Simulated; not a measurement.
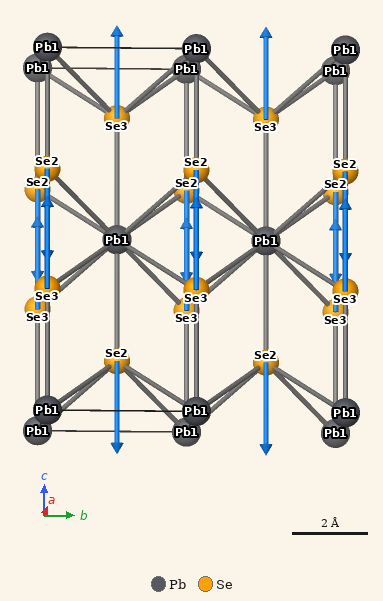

This is a relaxation of a crystal of PbSe₂ (built on the MoSi2 (C11b)_139 type) (coarse preliminary run). The starting structure is drawn; blue arrows show the displacements (the part carried along by the change of the cell is left out), magnified 5 times.

The picture is a ball-and-stick view of the conventional cell (2 times the calculation's cell), repeated 1 × 2 × 1 with one cell outlined, seen from a free direction. Lengths and directions refer to the drawn axes.

Case: MoSi2 (C11b) type (I4/mmm, No. 139).

Computed with an electronic-structure code, DFT r2SCAN, scalar-relativistic, plane waves, PAW. Set-up: plane-wave cutoff 500 eV; k-point mesh 6 × 6 × 6; occupations gaussian; smearing width 0.1 eV; no spin polarisation; cell and atoms relaxed; force threshold 0.04 eV/Å; at most 70 steps.

> Describe the change and its energy.

The largest moves relative to the cell, 0.51 Å, are those of Se2 and Se3. Se2 goes along −c. Pb stays in place. The drawn cell changes as follows: a = b 4.033 → 4.145 Å (+2.8 %), c 9.894 → 10.409 Å (+5.2 %); the volume changes by +11.1 %. Some distances before and after: Se2–Se3 3.265 → 2.419 Å, Se2–Se3 (another image) 3.311 → 4.044 Å, Pb1–Se2 3.315 → 3.995 Å, Pb1–Se2 (another image) 3.286 → 3.171 Å. New near contacts form: Se2–Se3 (3.27 → 2.42 Å). Among the angles between lasting bonds that change: Pb1–Se3–Pb1 120.4° → 135.2°, Pb1–Se3–Pb1 75.7° → 81.6°. The space group stays I4/mmm (No. 139). After 7 accepted moves (9 points after the start) the energy has fallen by 1.072 eV per cell of the calculation. The largest force component goes from 0.58 to 0.0019 eV/Å. Pressure: −2.91 GPa at the start and 0.00 GPa at the end. The line search rejected the trial step at point 3 of the run, counted from 0. The SCF was repeated once at an unchanged geometry on a basis and grid sized afresh for the cell, which shifted the energy by 0.5 meV per cell of the calculation at most. The run took 2.1 min on 1 thread of Arm Neoverse V1, on a shared host, peak memory 0.59 GiB.
